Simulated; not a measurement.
**YF3: density, localisation and related maps**

```xyz
16
Lattice="8.5113 0.0000 0.0000 0.0000 8.5113 0.0000 0.0000 0.0000 4.3816" Properties=species:S:1:pos:R:3 pbc="T T T"
Y     0.0000    0.0000    0.0000
Y     4.2557    4.2557    2.1908
Y     0.0000    4.2557    1.0954
Y     4.2557    0.0000    3.2862
F     0.0000    0.0000    2.1908
F     4.2557    4.2557    0.0000
F     2.1278    4.2557    1.6431
F     6.3835    0.0000    3.8339
F     2.1278    0.0000    3.8339
F     6.3835    4.2557    1.6431
F     0.0000    6.3835    0.5477
F     4.2557    2.1278    2.7385
F     0.0000    2.1278    0.5477
F     4.2557    6.3835    2.7385
F     4.2557    0.0000    1.0954
F     0.0000    4.2557    3.2862
```

Space group I4₁/amd; a structure generated by program, which may or may not match a known phase.

The calculation used DFT PBE, scalar-relativistic, plane waves, PAW.

Core electrons are frozen (PAW), and the valence fields are smoothed inside the atomic spheres.

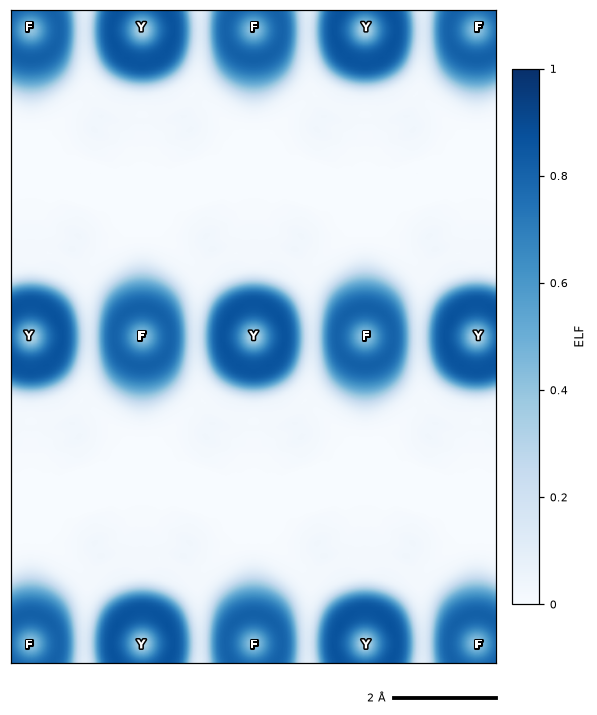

Figure 1. ELF on the (110) plane of the conventional cell.

What does the map show?

Atoms in the plane: Y and F.
Y–F (2.19 Å): the ELF is about 0.15 at the midpoint (an ionic contact with no shared pair).
The features right at Y lie inside the PAW spheres, where the map follows smoothed inner orbitals and isn't to be read closely.

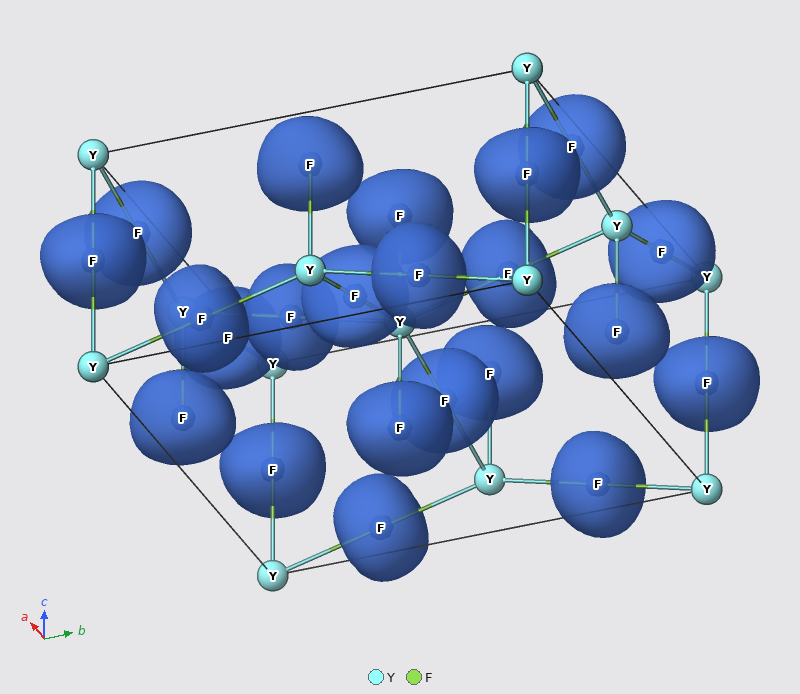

Figure 2. Isosurface of the ELF at 0.6 (blue), seen at an oblique angle. Only the valence region is drawn (cores and ρ < 0.01 e/Å³ removed). Sticks mark near contacts.

What do the ELF domains correspond to?

The ELF exceeds this value in twelve regions wrapped around F (the valence shell of each), counted in one cell of 16 atoms. Regions shared between cells count once.

Does the calculation give a band gap?

It is gapped, with a Kohn–Sham gap of 6.6 eV at the computed k-points, an upper bound to the gap of this method.

The PBE cell relaxation behind this (8 atoms in its input) took 25 s (wall time) on one thread of Arm Neoverse V1, with a peak memory of 0.48 GiB. Launch command: `dft run input.yaml --threads 1 --pin off --max-ram 2560MiB --backend cpu --events-out ev --progress --plain --runs-dir out`. The host was shared, and the program was a development build.
